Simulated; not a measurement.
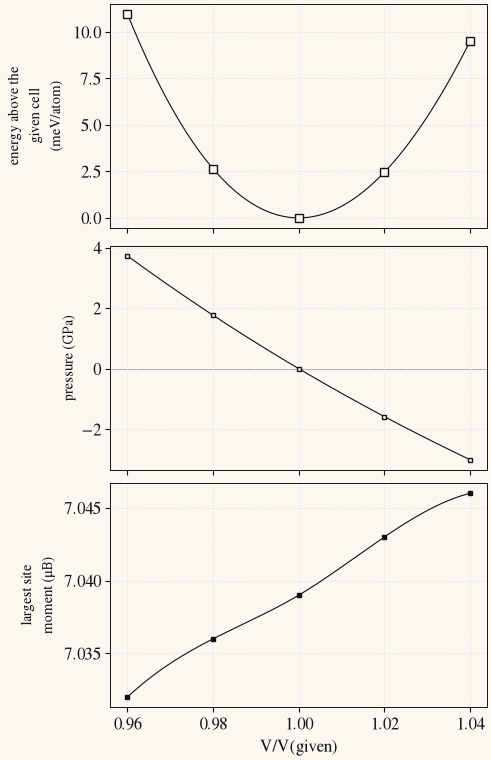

Figure. Energy above the given cell, pressure and largest site moment against V/V(given) for GdSe, space group Fm-3m (No. 225) (cell built by us, not taken from a database).

V(given) is 24.46 Å³/atom.

A third-order Birch–Murnaghan fit gives V0 = 24.46 Å³/atom, B0 = 83.5 GPa and B′ = 4.4. The energy above the given cell is 10.96 meV/atom at V/V(given) 0.96 and 9.51 meV/atom at 1.04; the lowest computed point is at V/V(given) 1.00 (0.00 meV/atom). The pressure falls from 3.723 GPa at V/V(given) 0.96 to −3.005 GPa at 1.04, and changes sign near 1.00. The largest site moment rises from 7.032 μB at V/V(given) 0.96 to 7.046 μB at 1.04. The solid is metallic at every point.

Calculation: plane-wave density functional theory, PAW datasets, Gaussian smearing 0.05 eV: equation of state, the given cell scaled in volume with shape and atoms relaxed at each volume (as far as symmetry leaves them free); third-order Birch-Murnaghan fit. Level: HSE06, collinear spin. The state reached is ferromagnetic.

PAW set soft_2; wave cutoff 420 eV; k mesh 6×6×6.

Starting cell:
```yaml
crystal:
  lattice:
    - [0.00000, 2.90266, 2.90266]
    - [2.90266, 0.00000, 2.90266]
    - [2.90266, 2.90266, 0.00000]
  atoms:
    - { symbol: Gd, position: [0.50000, 0.50000, 0.50000] }
    - { symbol: Se, position: [0.00000, 0.00000, 0.00000] }
```

Keep in mind: filled bands differ between k-points; not tested for a lower state; state of the open shells carried from another run; stress loosely converged; the mesh of this hybrid run is coarse for a metal.

Run times: 5 of the runs behind this (HSE06 single point; inputs of 2 atoms) took 47 s to 5.9 min of wall time each (median 54 s), on 4 threads of Intel Xeon Platinum 8259CL (Skylake/Cascade Lake). Launch command: `dft run input.yaml --threads 4 --pin off --max-ram 8192MiB --backend cpu --events-out ev --progress --plain --runs-dir out`. The hosts were shared, so the times are rough. The program was a development build.
